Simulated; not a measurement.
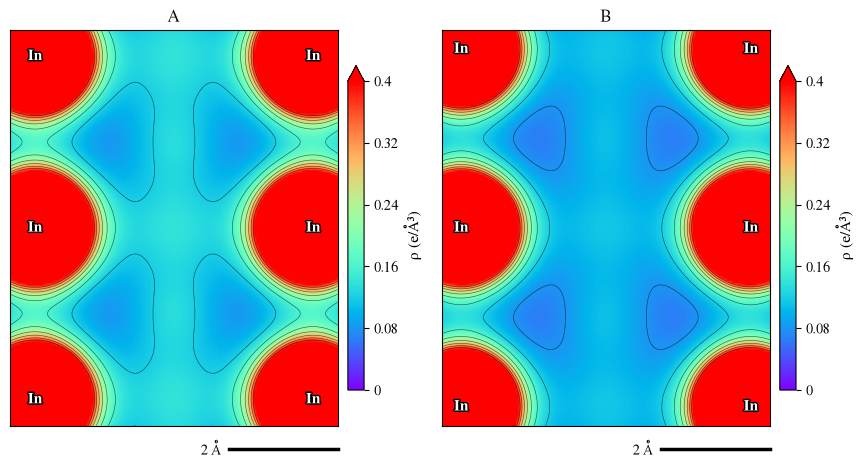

In. The valence charge density (pseudo) of two cells that differ in size, on the (100) plane of each (indices in the axes of the calculation cell), at one length scale and on one colour scale; one has 23.9 and the other 27.0 Å³ an atom.

Method: DFT, PBEsol, plane waves (420 eV) with PAW, scalar-relativistic.

The density is the valence pseudo-density of a PAW calculation; it isn't the true density close to the nuclei.

The larger cell:

```
CELL_PARAMETERS angstrom
5.32975 0.00000 0.00000
-2.66488 4.61570 0.00000
0.00000 0.00000 3.28963
ATOMIC_POSITIONS crystal
In 0.00000 0.00000 0.00000
In 0.33333 0.66667 0.50000
In 0.66667 0.33333 0.50000
```

The smaller cell: a = 5.116 Å, b = 5.116 Å, c = 3.158 Å, α = 90.00°, β = 90.00°, γ = 120.00°.

Q: Which panel shows the smaller cell, and what does the compression change?

A: Panel A is the smaller cell, by 12 % in volume. From the larger cell to the smaller, one In–In contact goes from 3.29 to 3.16 Å, and the density at its midpoint from 0.14 to 0.17 e/Å³; the pressure goes from −1.5 to 4.5 GPa.

Cost: of two timed runs behind this (PBEsol equation of state; inputs of 3 atoms), the shorter took 3.4 s of wall time and the longer 3.8 s, on 2 threads (processor not recorded). The program was a development build.
